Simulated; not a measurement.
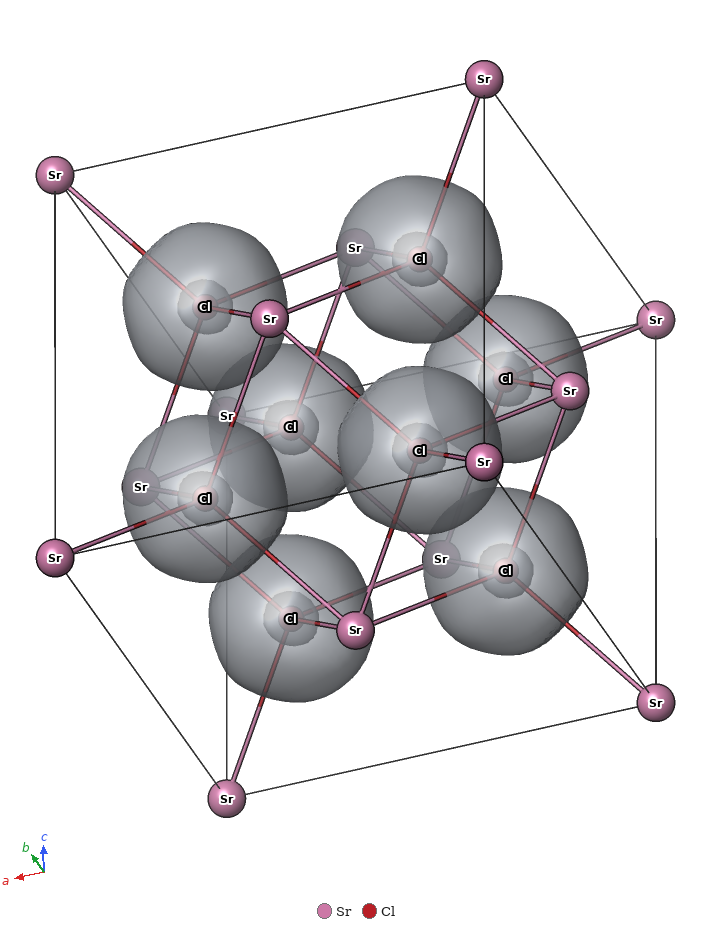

SrCl₂. Isosurface of the electron localisation function at 0.7 (grey), seen at an oblique angle. Only the valence region is drawn (cores and ρ < 0.01 e/Å³ removed). Sticks mark near contacts.

Space group Fm-3m (the run itself found R-3m); started from the CdCl2 (3R octahedral) bulk prototype, which need not be the ambient phase.

The calculation used DFT, dielectric-dependent PBE0 (fraction 1/eps_inf of PBE), plane waves, PAW.

Core electrons are frozen (PAW), and the valence fields are smoothed inside the atomic spheres.

Input file:

```
crystal:
  lattice:
    - [2.456721539, 1.4183888419, 4.0153157559]
    - [-2.456721539, 1.4183888419, 4.0153157559]
    - [0.0, -2.8367776838, 4.0153157559]
  atoms:
    - { symbol: Sr, position: [0.0, 0.0, 0.0] }
    - { symbol: Cl, position: [0.2499511422, 0.2499511422, 0.2499511422] }
    - { symbol: Cl, position: [0.7500488578, 0.7500488578, 0.7500488578] }
  host: atoms
kpoints:
  mp_grid: { grid: [4, 4, 4] }
  band_path:
    path:
      - [0.0, 0.0, 0.0]
      - [0.5, 0.5, 0.5]
      - [0.7501454743, 0.2498545257, 0.5]
      - [0.5, -0.2498545257, 0.2498545257]
      - [0.5, 0.0, 0.0]
      - [0.3749272629, -0.3749272629, 0.0]
      - [0.6250727371, 0.0, 0.3749272629]
      - [0.5, 0.0, 0.5]
      - [0.0, 0.5, 0.5]
    npoints: 1
hamiltonian:
  xc:
    exchange: pbe
    correlation: pbe
    exx: { coeff: inverse_dielectric }
scf:
  occupations: { method: fixed }
  n_extra_bands: 4
output:
  forces: true
  stress: true
  eigenvalues: true
  write_density: true
  write_potential: true
  elf: true
  volumetric_format: npy
```

Command:

```sh
dft run input.yaml --threads 2 --pin off --max-ram 2211MiB --backend cpu --events-out ev --progress --plain --runs-dir out
```

Below, planes, directions and counts refer to the conventional cell (a = 6.95 Å, b = 6.95 Å, c = 6.95 Å, α = 89.97°, β = 89.97°, γ = 89.97°).

### Identify the bonds, lone pairs and shells in this picture.

The ELF exceeds this value in eight regions wrapped around Cl (the valence shell of each), counted in one cell of 12 atoms. Any copies at cell faces, edges or corners count once. Along the contacts the grid gives the following. Sr–Cl (3.01 Å): the ELF peaks at about 0.90 in the valence shell of Cl, 0.8 Å from its nucleus, and drops to about 0.05 between the two atoms: a closed-shell, largely ionic contact.

### Does the calculation give a band gap?

It is gapped, with a Kohn–Sham gap of 8.1 eV on the k-point mesh (the band edges may lie off the mesh, which would make the gap smaller).

Timing: the run behind this (3 atoms in its input) took 2.1 min (wall time) on 2 threads (processor not recorded). The program was a development build.
